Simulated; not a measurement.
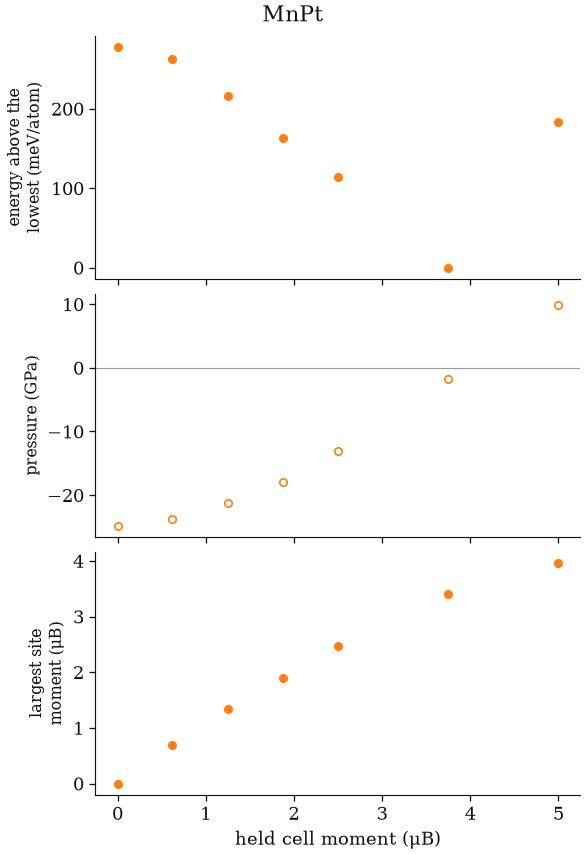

The picture above shows the energy above the lowest, pressure and largest site moment against held cell moment for MnPt, space group R-3m (No. 166) (cell built by us, not taken from a database).

Structure:
```
Mn Pt
1.0
     1.77478    1.77478    3.76255
     1.77478    3.76255    1.77478
     3.76255    1.77478    1.77478
Mn Pt
1 1
Cartesian
  0.0000 0.0000 0.0000
  3.6561 3.6561 3.6561
```

Computed with an electronic-structure code: fixed-spin-moment curve at fixed atoms: the total collinear moment of the cell is held, energies count from the lowest point of the curve, pressure is positive in compression; plane-wave DFT of a periodic cell. Level: PBEsol, collinear spin.

cell charge 0 e; exact exchange fraction 0; potentials PAW default; wave cutoff 420 eV; k mesh 18x18x18; occupation rule Gaussian; occupation width 0.1 eV.

The points at held cell moment 3.12 μB and 4.38 μB are left out of the plot. What values does the calculation give there?

```
held cell moment (μB)  energy above the lowest (meV/atom)  pressure (GPa)  largest site moment (μB)
                 3.12                                  50            -7.3                     2.999
                 4.38                                  19             3.3                     3.701
```

Note: one run started without moments.

Timing: 9 timed runs behind this (PBEsol single point; inputs of 2 atoms) needed 32 to 99 s of wall time each (median 69 s), on one thread of Intel Xeon Platinum 8259CL (Skylake/Cascade Lake). Launch command: `dft run input.yaml --threads 1 --pin off --max-ram 2560MiB --backend cpu --events-out ev --progress --plain --runs-dir out`. The hosts were shared with other jobs. The program was a development build.
